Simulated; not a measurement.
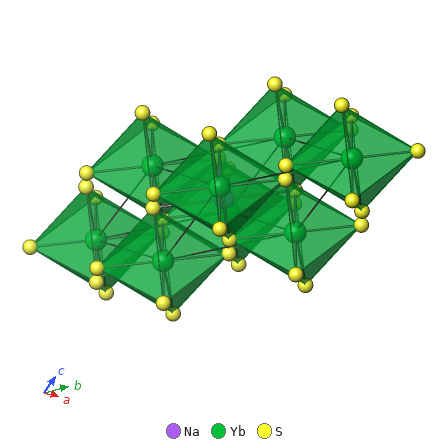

System: NaYbS₂, space group R-3m (No. 166) (cell built by us, not taken from a database). The picture shows the cell.

Structure:
```
CELL_PARAMETERS angstrom
1.95982 1.13150 6.63392
-1.95982 1.13150 6.63392
0.00000 -2.26301 6.63392
ATOMIC_POSITIONS crystal
Na 0.50000 0.50000 0.50000
Yb 0.00000 0.00000 0.00000
S 0.26008 0.26008 0.26008
S 0.73992 0.73992 0.73992
```

Computed with an electronic-structure code: plane-wave density functional theory, PAW datasets, Gaussian smearing 0.05 eV: magnetic starts at the geometry given; energies counted from the first row's state on a like mesh; signs (u up, d down) over the magnetic atoms in order. Level: PBEsol+U, collinear spin. Hubbard U_eff: Yb 7 eV.

PAW set soft_2; wave cutoff 420 eV; k mesh of first row 8×8×8.

Key: 1 = ferromagnetic (signs u); 2 = no spin polarisation; 3 = small parallel starting moments (signs u).

Predict the energy relative to the first start of each magnetic start.

Among these starts the lowest are no. 1 and no. 3, which are equal within what the calculation resolves; no. 2 is 111 meV/atom higher.

| magnetic start | energy relative to the first start (meV/atom) | largest moment (μB) | pressure (GPa) | gap on the k mesh (eV) |
| --- | --- | --- | --- | --- |
| no. 1 | 0 | 0.928 | −1.57 | 0.338 |
| no. 2 | 111 | 0.000 | 0.69 | 0.000 |
| no. 3 | 0 | 0.928 | −1.57 | 0.338 |

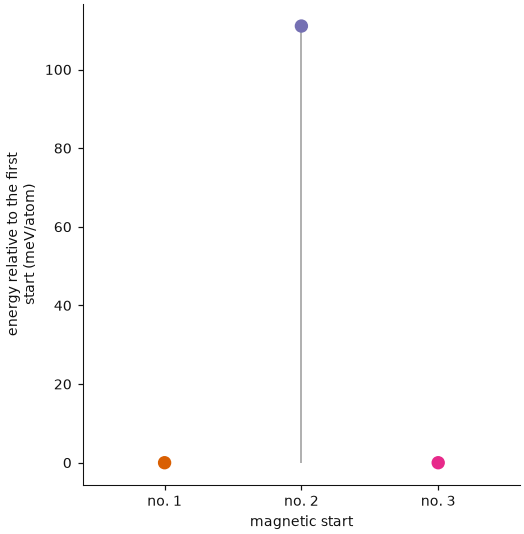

Wall time of the runs with 4 atoms in the input, where recorded: PBEsol+U single point (2 runs), 6.2 to 11 s each; PBEsol+U fixed-volume relaxation, 59 s. They ran on 4 threads of Intel Xeon at 2.7 GHz. Launch command: `dft run input.yaml --threads 4 --pin off --max-ram 9216MiB --backend cpu --events-out ev --progress --plain --runs-dir out`. The times give a sense of scale, and aren't a controlled comparison. The hosts were shared, and the program was a development build.
